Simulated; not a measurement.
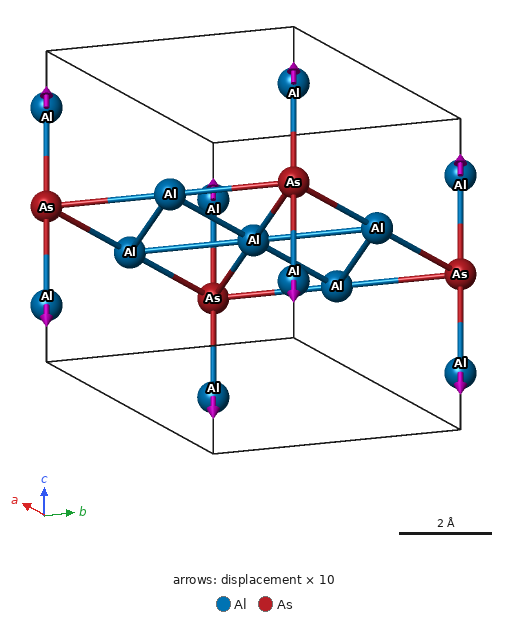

A relaxation of solid Al$_{5}$As (a generated structure, set up in P6/mmm) (coarse preliminary run). The starting structure is drawn; purple arrows show the displacements (the part carried along by the change of the cell is left out), magnified 10 times.

The picture is a ball-and-stick view of the cell of the calculation, seen from a free direction.

These are results of an electronic-structure code, DFT PBE, scalar-relativistic, plane waves, PAW, not measurements. Settings: plane-wave cutoff 420 eV; k-point mesh 6 × 6 × 2; occupations gaussian; smearing width 0.1 eV; no spin polarisation; cell and atoms relaxed; force threshold 0.04 eV/Å; at most 70 steps.

### Which element moves most?

Aluminium: up to 0.055 Å, against 0.000 Å for arsenic.

### What did the optimiser do to the structure, and how much energy did it gain?

The energy falls by 29.9 meV per atom in 3 accepted moves (4 points after the start). Largest force component: 0.12 eV/Å at the start, 0.011 eV/Å at the end. The pressure goes from −2.24 to −0.02 GPa. The SCF was repeated once at an unchanged geometry on a basis and grid sized afresh for the cell, which shifted the energy by 0.3 meV per atom at most. The largest moves relative to the cell, 0.055 Å, are those of Al atoms. As stays in place. Cell: a = b 5.542 → 5.426 Å (−2.1 %), c 7.822 → 7.459 Å (−4.6 %). Volume −8.6 %. Near-neighbour distances that change, for instance: Al–Al 2.849 → 2.608 Å, Al–As 2.486 → 2.426 Å, Al–As 2.771 → 2.713 Å, Al–Al 2.771 → 2.713 Å. The space group stays P6/mmm (No. 191).

Limits of the set-up: the k-point mesh may be coarse for a cell with partly filled bands.

Cost: the PBE cell relaxation behind this (6 atoms in its input) needed 23 s of wall time on one thread of Arm Neoverse V1, with a peak memory of 0.42 GiB. Launch command: `dft run input.yaml --threads 1 --pin off --max-ram 2560MiB --backend cpu --events-out ev --progress --plain --runs-dir out`. The host was shared, so the time is rough. The program was a development build.
